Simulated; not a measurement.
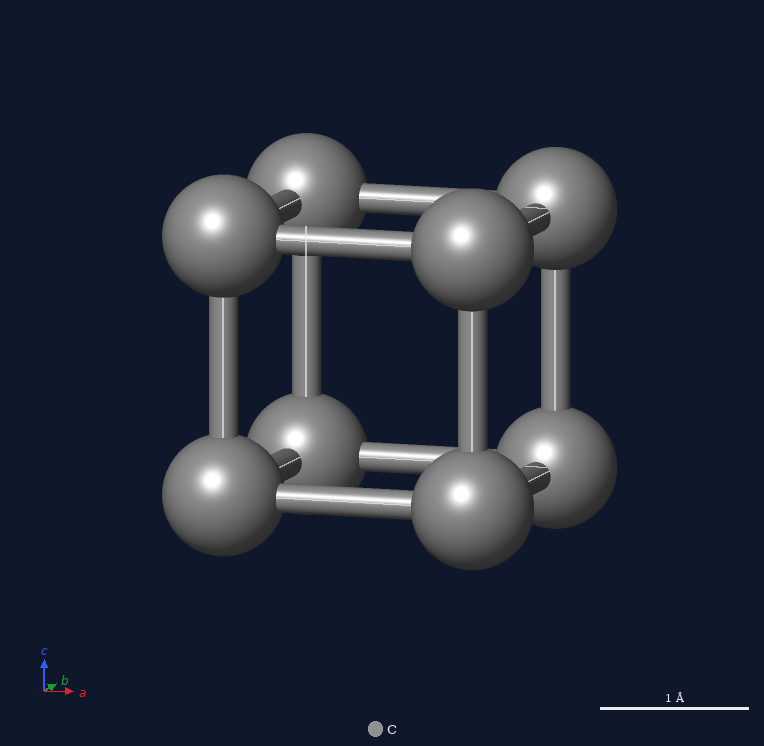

Drawn in the ball-and-stick manner and seen slightly off an axis. The frame is the conventional unit cell; atoms at its boundary are shown with their periodic copies.

Cell constants: a = 1.78 Å, b = 1.78 Å, c = 1.78 Å, α = 90.00°, β = 90.00°, γ = 90.00°.

### What is the number of atoms per cell?

1 (carbon), counting shared atoms by their share.

### What is the Hermann-Mauguin symbol of the space group?

Pm-3m (No. 221), with C on 1a.

### What is the name of this structure type?

Simple cubic (α-Po type).

### What is the topology of the bonding, in broad terms?

The bonds build a three-dimensional framework.

The cell started as a textbook structure type filled with this element (whether it is the usual form wasn't checked). This is the structure after a relaxation with the program, DFT r2SCAN, scalar-relativistic, plane waves, PAW.

Cost: the r2SCAN cell relaxation behind this took 13 s (wall time) on one thread (processor not recorded). The program was a development build.
